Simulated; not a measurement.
System: SiGe.

Input file:

```
crystal:
  lattice:
    - [4.2538882491, 0.0, 0.0]
    - [0.0, 4.2538882491, 0.0]
    - [0.0, 0.0, 5.3606873563]
  atoms:
    - { symbol: Si, position: [0.5, 0.5, 0.2181648769] }
    - { symbol: Si, position: [0.5, 0.5, 0.7818351231] }
    - { symbol: Ge, position: [0.5, 0.0, 0.5] }
    - { symbol: Ge, position: [0.0, 0.5, 0.5] }
basis:
  ecutwfc: 420
kpoints:
  mp_grid: { grid: [10, 10, 10] }
  band_path:
    path:
      - [[0.0, 0.0, 0.0], [0.0, 0.5, 0.0], [0.5, 0.5, 0.0], [0.0, 0.0, 0.0], [0.0, 0.0, 0.5], [0.0, 0.5, 0.5], [0.5, 0.5, 0.5], [0.0, 0.0, 0.5]]
      - [[0.0, 0.5, 0.0], [0.0, 0.5, 0.5]]
      - [[0.5, 0.5, 0.0], [0.5, 0.5, 0.5]]
    npoints: 14
hamiltonian:
  xc: pbe
scf:
  occupations: { method: gaussian, width: 0.1 }
  n_extra_bands: 10
output:
  forces: true
  stress: true
  eigenvalues: true
  populations: true
  dos: { projected: true, de: 0.02, nscf_kmesh: { grid: [12, 12, 12] } }
  bader: true
  write_density: true
  write_potential: true
  elf: true
  volumetric_format: npy
```

Command:

```sh
dft run input.yaml --threads 1 --pin off --max-ram 2560MiB --backend cpu --events-out ev --progress --plain --runs-dir out
```

Below, planes, directions and counts refer to the conventional cell (a = 4.25 Å, b = 4.25 Å, c = 5.36 Å, α = 90.00°, β = 90.00°, γ = 90.00°).

Space group P4/mmm; a structure generated by program, which may or may not match a known phase.

Computed with DFT PBE, scalar-relativistic, plane waves, PAW.

**What will maps of the valence pseudo-density and electron localisation function show?**

Si–Si (2.34 Å): the density is about 0.56 e/Å³ at the midpoint; the ELF peaks at about 0.95 between the atoms.
Si–Ge (2.61 Å): ρ is about 0.36 e/Å³ halfway; the ELF peaks at about 0.80 in the valence shell of Si, 0.9 Å from its nucleus, and is about 0.65 at the midpoint.
Bader's partition of the density gives Si 0.00 and Ge 0.00 e.

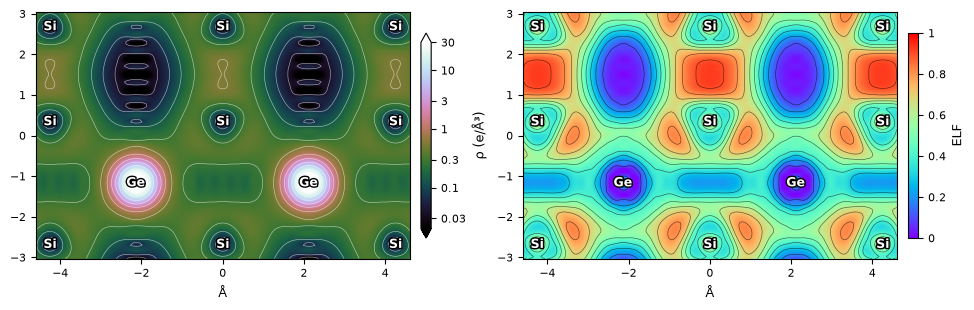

Computed valence pseudo-density and electron localisation function on the (100) plane of the conventional cell, in this order. 

Core electrons are frozen (PAW), and the valence fields are smoothed inside the atomic spheres.

Timing: a run of the PBE single point behind this (4 atoms in its input) needed 82 s of wall time on one thread of Arm Neoverse V1, with a peak memory of 0.59 GiB. The host was shared with other jobs. The program was a development build.
